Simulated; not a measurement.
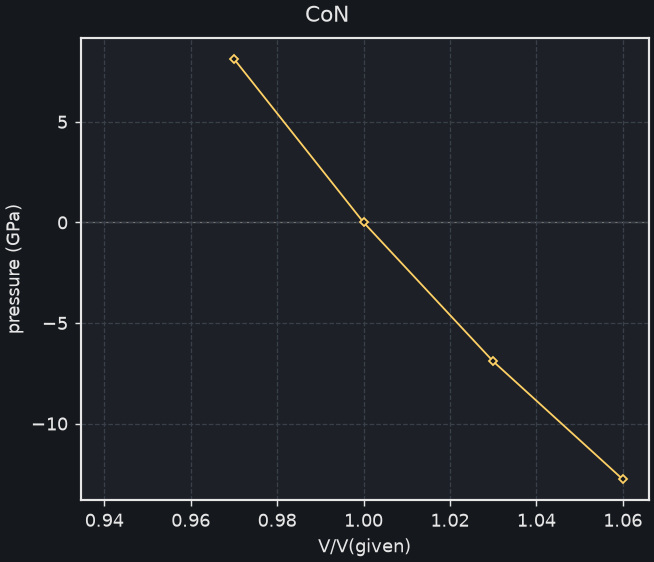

The figure shows the pressure against V/V(given) for CoN, space group F-43m (No. 216) (cell built by us, not taken from a database).

Cell as given: a = 3.004 Å, b = 3.004 Å, c = 3.004 Å, α = 60.00°, β = 60.00°, γ = 60.00°; 2 atoms.

How it was computed, with an electronic-structure code: periodic Kohn-Sham DFT of a crystal at fixed atoms, scaled to the stated factor times the given cell; pressure positive in compression. Level: PBE, collinear spin. The state reached is without moments.

```
       setting            value
        method  frozen-core PAW
    relativity           scalar
        k mesh         16×16×16
   occupations      Fermi–Dirac
smearing width          0.03 eV
   wave cutoff           420 eV
       PAW set           soft_2
```

V(given) is 9.58 Å³/atom.

The point at V/V(given) 0.941 is left out of the plot. What does the calculation give there?

```tsv
V/V(given)	pressure (GPa)
0.941	17.5
```

Limits of the calculation: the moment on Co can depend on the start.

Cost: 5 timed runs behind this (inputs of 2 atoms) needed 15 to 33 s of wall time each (median 16 s), on one thread (processor not recorded). The program was a development build.
